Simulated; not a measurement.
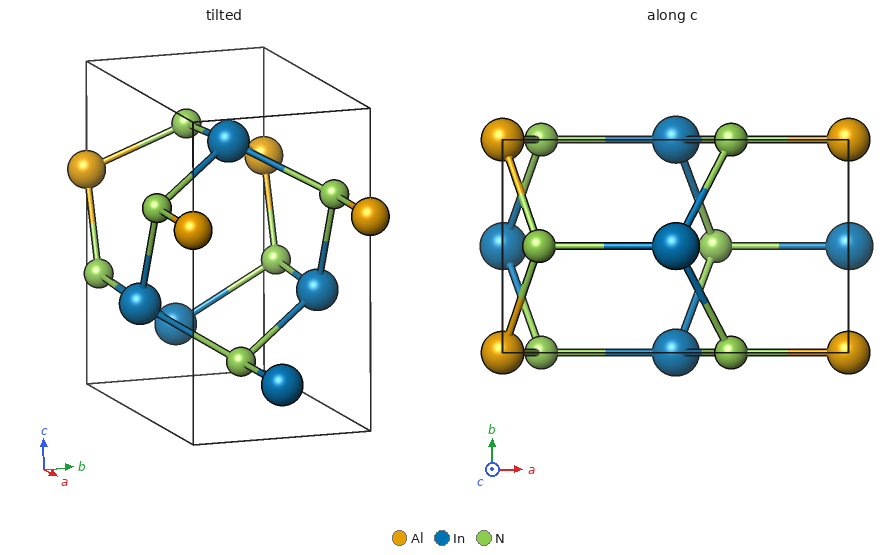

We look at a ball-and-stick model of the crystal slightly off an axis and along the c axis. The wireframe shows the conventional unit cell.

AlIn$_{3}$N$_{4}$, space group Pm (No. 6), a = 5.552 Å, b = 3.417 Å, c = 5.969 Å, α = 90.00°, β = 90.23°, γ = 90.00°. Origin of the cell: a structure type filled with these elements by a generator (whether the compound takes this form wasn't checked). Earlier steps of the study, as a rule a relaxation of our own, may have changed the cell and positions, so they can lie some per cent off the listed ones. It was run through an electronic-structure code as a DFT input.

This one geometry was computed with an electronic-structure code (DFT, plane waves, PAW) at five levels of theory: PBE with spin-orbit coupling, PBE, HSE06, PBE0 and r2SCAN. It was relaxed beforehand with r2SCAN.

### Which level gives the highest pressure at this volume, and what does that say about its equilibrium volume?

Highest: PBE with spin-orbit coupling (4.0 GPa) and PBE (4.1 GPa), which points to the largest equilibrium volume. Lowest, with the smallest volume: HSE06 (-1.2 GPa) and PBE0 (-1.4 GPa). Levels within 0.5 GPa of each other can't be told apart.

### How does the band gap change with the level of theory?

PBE: a gap of 0.41 eV, direct; PBE with spin-orbit coupling: a gap of 0.41 eV, direct; r2SCAN: a gap of 0.73 eV, direct; HSE06: a gap of 1.42 eV, direct; PBE0: a gap of 2.08 eV, direct.

### Collect the results in a table.

| level | cutoff (eV) | k-mesh of the run's cell | gap (eV) | pressure (GPa) |
| --- | --- | --- | --- | --- |
| PBE with spin-orbit coupling | 420 | 6×8×4 | 0.41 | 4.0 |
| PBE | 420 | 6×8×4 | 0.41 | 4.1 |
| HSE06 | 420 | 4×4×4 | 1.42 | -1.2 |
| PBE0 | 420 | 4×4×4 | 2.08 | -1.4 |
| r2SCAN | 500 | 6×8×4 | 0.73 | 0.0 |

Gaps are taken on the k-mesh, the band path or extra points of each run.

Timing: 5 timed runs behind this (inputs of 8 atoms) needed 12 s to 1.9 min of wall time each (median 53 s), on 4 threads of Arm Neoverse V2. For example: PBE band structure, 12 s; r2SCAN single point, 24 s; PBE0 single point, 1.9 min; HSE06 single point, 1.9 min. Launch command: `dft run input.yaml --threads 4 --pin off --max-ram 6451MiB --backend cpu --events-out ev --progress --plain --runs-dir out`. This isn't a like-for-like benchmark. The hosts were shared, and the program was a development build.
